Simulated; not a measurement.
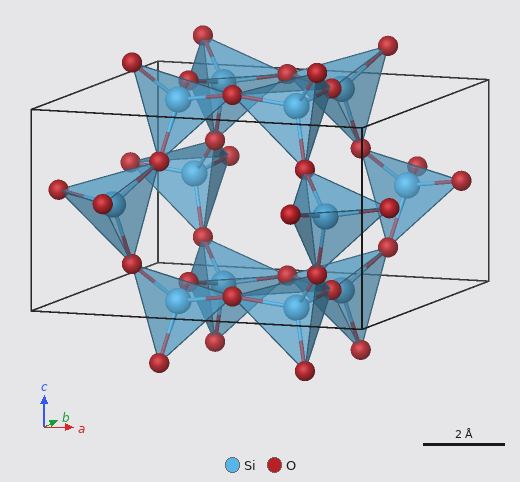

Starting structure of a crystal of SiO2 (a generated structure, set up in I4mm) (coarse preliminary run). Style: polyhedral. Shown: the conventional cell (2 times the calculation's cell), slightly off an axis. Lengths and directions refer to the drawn axes.

These are results of DFT PBE, scalar-relativistic, plane waves, PAW, not measurements.

Input file:
```yaml
crystal:
  lattice:
    - [-4.4262129096, 4.4262129096, 2.5444023372]
    - [4.4262129096, -4.4262129096, 2.5444023372]
    - [4.4262129096, 4.4262129096, -2.5444023372]
  atoms:
    - { symbol: Si, position: [0.6767678595, 0.6767678595, 0.3570465165] }
    - { symbol: Si, position: [0.319721343, 0.319721343, 0.6429534835] }
    - { symbol: Si, position: [0.319721343, 0.6767678595, 0.0] }
    - { symbol: Si, position: [0.6767678595, 0.319721343, 0.0] }
    - { symbol: O, position: [0.5792992549, 0.5792992549, 0.5596768451] }
    - { symbol: O, position: [0.0196224097, 0.0196224097, 0.4403231549] }
    - { symbol: O, position: [0.4502065513, 0.6664183406, 0.2162117893] }
    - { symbol: O, position: [0.6664183406, 0.4502065513, 0.2162117893] }
    - { symbol: O, position: [0.233994762, 0.4502065513, 0.7837882107] }
    - { symbol: O, position: [0.4502065513, 0.233994762, 0.7837882107] }
    - { symbol: O, position: [0.0196224097, 0.5792992549, 0.0] }
    - { symbol: O, position: [0.5792992549, 0.0196224097, 0.0] }
basis:
  ecutwfc: 420
kpoints:
  mp_grid: { grid: [4, 4, 4] }
hamiltonian:
  xc: pbe
scf:
  occupations: { method: gaussian, width: 0.1 }
  lower_state_search: "off"
output:
  forces: true
  stress: true
  eigenvalues: true
relax:
  adjacent_minimum: "off"
  f_tol: 0.04
  max_steps: 70
  cell: { stress_tol: 0.4 }
```

Run as
```bash
dft run input.yaml --threads 1 --pin off --max-ram 2560MiB --backend cpu --events-out ev --progress --plain --runs-dir out
```

**What does the optimiser find from here?**

The largest moves relative to the cell, 0.028 Å, are those of O7, O8, O9 and O10. O7 goes along [−2 0 1]. By element the largest moves are O 0.028 Å, Si 0.010 Å. The drawn cell changes at constant volume: a = b 8.852 → 8.848 Å (0.0 %), c 5.089 → 5.093 Å (+0.1 %). Some distances before and after: Si1–O7 1.634 → 1.625 Å, Si1–O6 1.619 → 1.625 Å. The space group stays I4mm (No. 107). The energy falls by 25.9 meV per cell of the calculation in 3 accepted moves (4 points after the start). The largest force component goes from 0.26 to 0.023 eV/Å. Pressure: −0.58 GPa at the start and 0.00 GPa at the end. The SCF was repeated once at an unchanged geometry on a basis and grid sized afresh for the cell, which shifted the energy by 0.2 meV per cell of the calculation at most.

Final geometry:

```xyz
12
Lattice="-4.4242 4.4242 2.5463 4.4242 -4.4242 2.5463 4.4242 4.4242 -2.5463" Properties=species:S:1:pos:R:3 pbc="T T T"
Si    1.5737    1.5737    2.5420
Si    2.8504    2.8504   -0.0044
Si    1.5737   -1.5737    2.5420
Si    2.8504    5.9979   -0.0044
O     2.4697    2.4697    1.5290
O     1.9545    1.9545   -1.0174
O     1.8861    0.0000    2.2842
O     0.0000    1.8861    2.2842
O     4.4242    2.5381   -0.2621
O     2.5381    4.4242   -0.2621
O     6.8939    1.9545   -1.0174
O    -2.4697    2.4697    1.5290
```

Time and hardware: a run of the PBE cell relaxation behind this (12 atoms in its input) took 49 s on one thread of Intel Xeon Platinum 8259CL (Skylake/Cascade Lake), with a peak memory of 0.52 GiB. The host was shared, and the program was a development build.
